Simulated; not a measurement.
NaTaO3

Input

```
crystal:
  lattice:
    - [3.9771625913, 0.0, 0.0]
    - [0.0, 3.9771625913, 0.0]
    - [0.0, 0.0, 3.9771625913]
  atoms:
    - { symbol: Na, position: [0.0, 0.0, 0.0] }
    - { symbol: Ta, position: [0.5, 0.5, 0.5] }
    - { symbol: O, position: [0.5, 0.5, 0.0] }
    - { symbol: O, position: [0.0, 0.5, 0.5] }
    - { symbol: O, position: [0.5, 0.0, 0.5] }
basis:
  ecutwfc: 420
kpoints:
  mp_grid: { grid: [4, 4, 4] }
  band_path:
    path:
      - [[0.0, 0.0, 0.0], [0.0, 0.5, 0.0], [0.5, 0.5, 0.0], [0.0, 0.0, 0.0], [0.5, 0.5, 0.5], [0.0, 0.5, 0.0]]
      - [[0.5, 0.5, 0.5], [0.5, 0.5, 0.0]]
    npoints: 4
hamiltonian:
  xc: hse06
scf:
  occupations: { method: gaussian, width: 0.02 }
output:
  forces: true
  stress: true
  eigenvalues: true
  populations: true
  dos: { projected: true, de: 0.02 }
  bader: false
  write_density: true
  write_potential: true
  elf: true
  volumetric_format: npy
```

Command:

```sh
dft run input.yaml --threads 1 --pin off --max-ram 2560MiB --backend cpu --events-out ev --progress --plain --runs-dir out
```

Below, planes, directions and counts refer to the conventional cell (a = 3.98 Å, b = 3.98 Å, c = 3.98 Å, α = 90.00°, β = 90.00°, γ = 90.00°).

Space group Pm-3m; a structure generated by program, which may or may not match a known phase; computed pressure about −6 GPa in this cell.

These are results of an electronic-structure code, DFT HSE06, scalar-relativistic, plane waves, PAW, not measurements.

The density is the valence pseudo-density of a PAW calculation; it isn't the true density close to the nuclei.

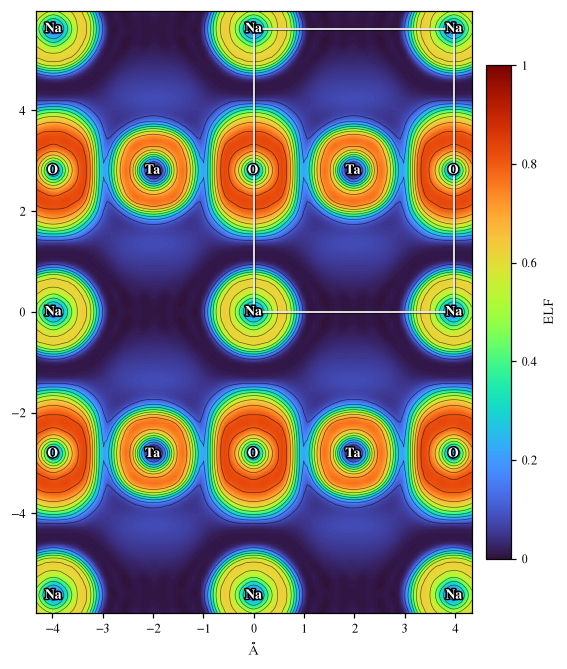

Figure 1. ELF on the (101) plane of the conventional cell.

> What does the map show?

Atoms in the plane: Na, Ta and O.
Ta–O (1.99 Å): the ELF peaks at about 0.85 in the valence shell of O, 0.6 Å from its nucleus, and drops to about 0.20 between the two atoms; no shared electron pair shows on this line.
Na–O (2.81 Å): the ELF is about 0.10 at the midpoint: a largely ionic contact.
The features right at Na and Ta lie inside the PAW spheres, where the map follows smoothed inner orbitals and isn't to be read closely.

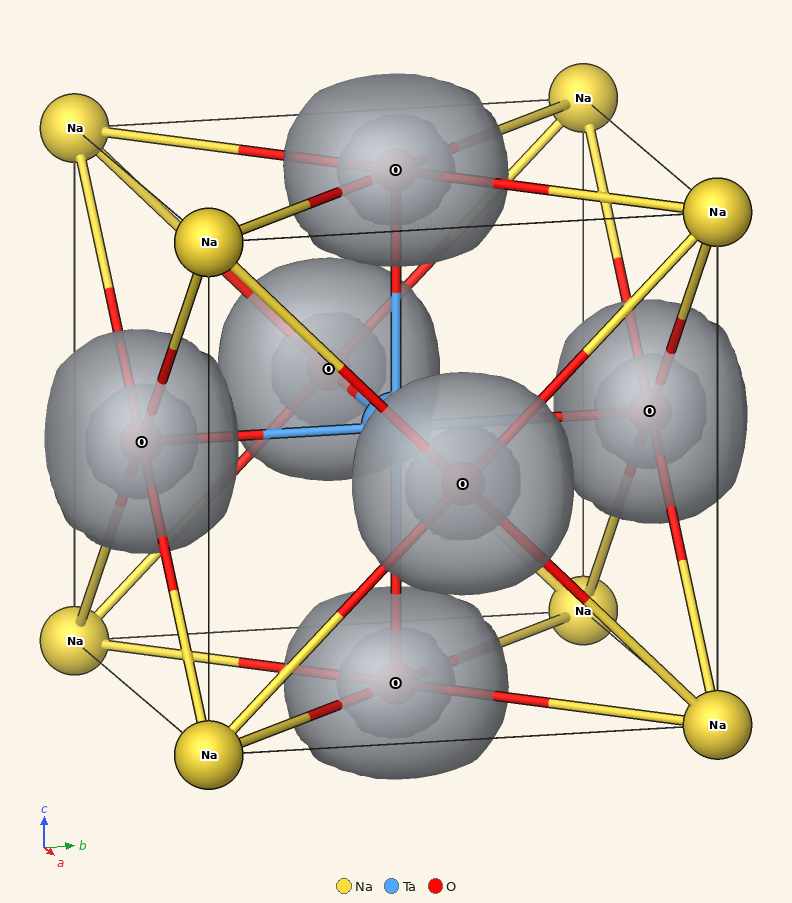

Figure 2. Isosurface of the electron localisation function at 0.75 (grey), seen at an oblique angle. Only the valence region is drawn (cores and ρ < 0.01 e/Å³ removed). Sticks mark near contacts.

> Describe the localisation domains.

The surface consists of three regions wrapped around O (the valence shell of each), counted in one cell of 5 atoms. Regions shared between cells count once.

> Does the calculation make it a metal, or give it a gap?

It is gapped, with a Kohn–Sham gap of 3.7 eV on the k-point mesh, an upper bound to the gap of this method.

The HSE06 single point behind this (5 atoms in its input) took 7.4 min of wall time on one thread of Arm Neoverse N1, with a peak memory of 1 GiB. The host was shared, so the time is rough. The program was a development build.
